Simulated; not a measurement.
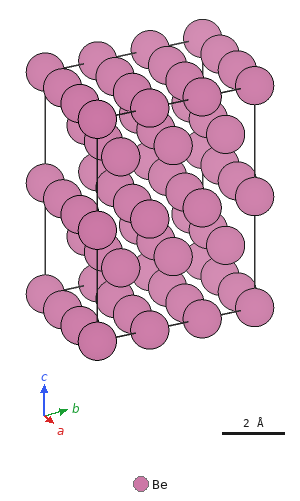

Starting frame of a dynamics run of a 36-atom cell of Be. The cell was cut from the hcp crystal. The picture is a spheres-only view of the simulation cell, seen slightly off an axis.

Theory: DFT PBE, scalar-relativistic, plane waves, PAW.

Input file:
```yaml
accuracy: low
crystal:
  lattice:
    - [7.091764, 0.0, 0.0]
    - [-3.545882, 6.141648, 0.0]
    - [0.0, 0.0, 7.40853]
  atoms:
    - { symbol: Be, position: [0.0, 0.0, 0.0] }
    - { symbol: Be, position: [0.1111111, 0.2222222, 0.25] }
    - { symbol: Be, position: [0.0, 0.0, 0.5] }
    - { symbol: Be, position: [0.1111111, 0.2222222, 0.75] }
    - { symbol: Be, position: [0.0, 0.3333333, 0.0] }
    - { symbol: Be, position: [0.1111111, 0.5555556, 0.25] }
    - { symbol: Be, position: [0.0, 0.3333333, 0.5] }
    - { symbol: Be, position: [0.1111111, 0.5555556, 0.75] }
    - { symbol: Be, position: [0.0, 0.6666667, 0.0] }
    - { symbol: Be, position: [0.1111111, 0.8888889, 0.25] }
    - { symbol: Be, position: [0.0, 0.6666667, 0.5] }
    - { symbol: Be, position: [0.1111111, 0.8888889, 0.75] }
    - { symbol: Be, position: [0.3333333, 0.0, 0.0] }
    - { symbol: Be, position: [0.4444444, 0.2222222, 0.25] }
    - { symbol: Be, position: [0.3333333, 0.0, 0.5] }
    - { symbol: Be, position: [0.4444444, 0.2222222, 0.75] }
    - { symbol: Be, position: [0.3333333, 0.3333333, 0.0] }
    - { symbol: Be, position: [0.4444444, 0.5555556, 0.25] }
    - { symbol: Be, position: [0.3333333, 0.3333333, 0.5] }
    - { symbol: Be, position: [0.4444444, 0.5555556, 0.75] }
    - { symbol: Be, position: [0.3333333, 0.6666667, 0.0] }
    - { symbol: Be, position: [0.4444444, 0.8888889, 0.25] }
    - { symbol: Be, position: [0.3333333, 0.6666667, 0.5] }
    - { symbol: Be, position: [0.4444444, 0.8888889, 0.75] }
    - { symbol: Be, position: [0.6666667, 0.0, 0.0] }
    - { symbol: Be, position: [0.7777778, 0.2222222, 0.25] }
    - { symbol: Be, position: [0.6666667, 0.0, 0.5] }
    - { symbol: Be, position: [0.7777778, 0.2222222, 0.75] }
    - { symbol: Be, position: [0.6666667, 0.3333333, 0.0] }
    - { symbol: Be, position: [0.7777778, 0.5555556, 0.25] }
    - { symbol: Be, position: [0.6666667, 0.3333333, 0.5] }
    - { symbol: Be, position: [0.7777778, 0.5555556, 0.75] }
    - { symbol: Be, position: [0.6666667, 0.6666667, 0.0] }
    - { symbol: Be, position: [0.7777778, 0.8888889, 0.25] }
    - { symbol: Be, position: [0.6666667, 0.6666667, 0.5] }
    - { symbol: Be, position: [0.7777778, 0.8888889, 0.75] }
basis:
  ecutwfc: 420.0
kpoints:
  mp_grid: { grid: [2, 2, 2] }
hamiltonian:
  xc: pbe
scf:
  occupations: { method: fermi_dirac, width: 0.17 }
  lower_state_search: "off"
md:
  timestep: 1
  n_steps: 90
  ensemble: nvt_langevin
  temperature: 2000.0
  initial_velocities: maxwell_boltzmann
  seed: 483797
  friction: 0.02
```

Run as
```bash
dft run input.yaml --threads 1 --pin off --max-ram 3072MiB --backend cpu --events-out ev --progress --plain --runs-dir out
```

Predict how the run goes.

Answer. The mean temperature in the second half is 1542 K (standard deviation 126 K). The potential energy in the second half lies on average 178 meV per atom above the first frame. Root-mean-square distances from the starting positions over the second half, with the common drift of all atoms taken out: Be 0.26 Å. The run lasts only 90 fs, too short to tell vibration from diffusion.

Along the run (each row but the first and the last is the mean over the interval that it begins):

| time (fs) | potential energy (meV/atom) | T (K) |
| --- | --- | --- |
| 0.0 | 0.0 | 1944 |
| 15.0 | 202.1 | 1082 |
| 30.0 | 198.9 | 1530 |
| 45.0 | 176.5 | 1589 |
| 60.0 | 180.7 | 1572 |
| 75.0 | 178.3 | 1460 |
| 90.0 | 172.6 | 1615 |

The paths of the atoms, magnified 2 times:

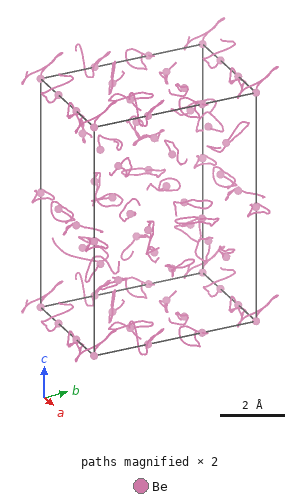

Limits of the set-up: the k-point mesh may be coarse for a cell with partly filled bands; the program's low-accuracy preset was used.

The run took 9.2 min on 1 thread of Arm Neoverse V2, with other jobs on the host, peak memory 0.65 GiB.
